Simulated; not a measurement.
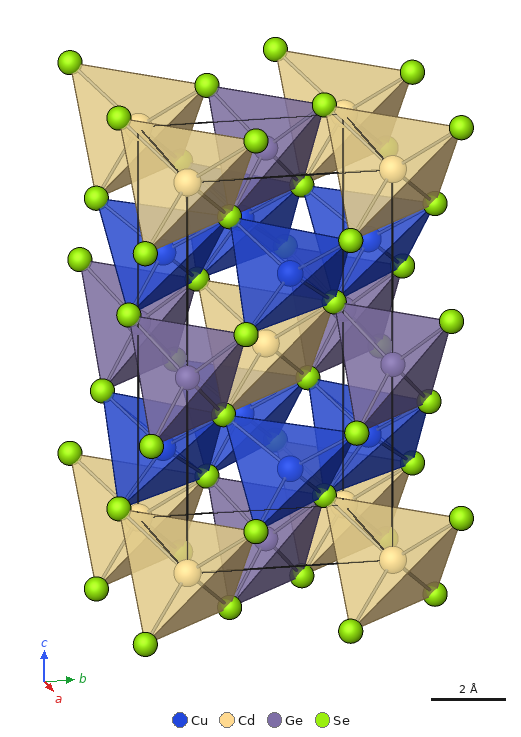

Polyhedral drawing of the structure, looking slightly off an axis. The wireframe shows the conventional unit cell. Some atoms of the next cells are drawn as well.

CdCu2GeSe4, space group I-42m (No. 121), a = 5.772 Å, b = 5.772 Å, c = 11.092 Å, α = 90.00°, β = 90.00°, γ = 90.00°. Provenance: a structure type filled with these elements by a generator (whether the compound takes this form wasn't checked). Earlier steps of the study may have refined or changed the cell and positions. A calculation with the program used it as input.

This one geometry was computed with an electronic-structure code (DFT, plane waves, PAW) at three levels of theory: r2SCAN, PBE0 and HSE06. It was relaxed beforehand with r2SCAN.

How does the band gap change with the level of theory?

Answer. r2SCAN: a gap of 0.16 eV, direct; HSE06: a gap of 0.85 eV, direct; PBE0: a gap of 1.45 eV, direct.

Collect the results in a table.

Answer.
| level | cutoff (eV) | k-mesh of the run's cell | gap (eV) | pressure (GPa) |
| --- | --- | --- | --- | --- |
| r2SCAN | 500 | 6×6×6 | 0.16 | 0.0 |
| PBE0 | 420 | 4×4×4 | 1.45 | 0.3 |
| HSE06 | 420 | 4×4×4 | 0.85 | 0.5 |

Gaps are taken on the k-mesh, the band path or extra points of each run.

Wall-clock times with 8 atoms in the input: r2SCAN single point, 35 s; HSE06 single point, 5.6 min; PBE0 single point, 5.8 min. They ran on 4 threads of Arm Neoverse V1. The times give a sense of scale, and aren't a controlled comparison. The hosts were shared with other jobs. The program was a development build.
